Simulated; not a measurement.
Cell and atoms:

```
CELL_PARAMETERS angstrom
7.30159 0.00000 0.00000
0.00000 7.30159 0.00000
0.00000 0.00000 6.60375
ATOMIC_POSITIONS crystal
Th 0.00000 0.00000 0.00000
Th 0.00000 0.50000 0.25000
Ge 0.00000 0.00000 0.50000
Ge 0.50000 0.00000 0.25000
O 0.00000 0.18346 0.32168
O 0.31654 0.00000 0.07168
O 0.50000 0.31654 0.82168
O 0.68346 0.00000 0.07168
O 0.50000 0.81654 0.42832
O 0.31654 0.50000 0.17832
O 0.50000 0.18346 0.42832
O 0.18346 0.00000 0.67832
Th 0.50000 0.50000 0.50000
Th 0.50000 0.00000 0.75000
Ge 0.50000 0.50000 0.00000
Ge 0.00000 0.50000 0.75000
O 0.50000 0.68346 0.82168
O 0.81654 0.50000 0.57168
O 0.00000 0.81654 0.32168
O 0.18346 0.50000 0.57168
O 0.00000 0.31654 0.92832
O 0.81654 0.00000 0.67832
O 0.00000 0.68346 0.92832
O 0.68346 0.50000 0.17832
```

> What crystal do these data define?

It has the composition ThGeO4. Space group I4_1/amd (No. 141), lattice body-centred tetragonal. It has 24 atoms to the cell (4 Th, 4 Ge, 16 O). The neighbours of Th are eight O at 2.36 to 2.51 Å. Each Ge atom is coordinated by four O in a distorted tetrahedral arrangement at 1.78 Å. O is coordinated by two Th and one Ge (2.36 to 2.51 Å to Th, 1.78 Å to Ge). The bonds build a three-dimensional framework.

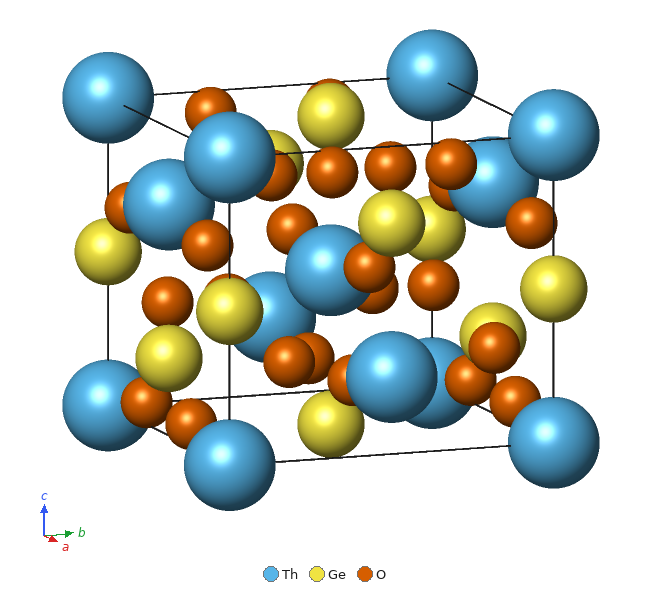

Structure drawing (spheres-only), viewed slightly off an axis. The edges of the conventional unit cell are marked. Colours: thorium blue, germanium yellow, oxygen orange.

The structure comes from a structure as deposited in the Crystallography Open Database. The cell was then strained or its atoms displaced on purpose. It went into a calculation with the program.

The run behind this (12 atoms in its input) took 21 s (wall time) on one thread (processor not recorded). Launch command: `dft run input.yaml --threads 1 --pin off --max-ram 3072MiB --backend cpu --events-out ev --progress --plain --runs-dir out`. The program was a development build.
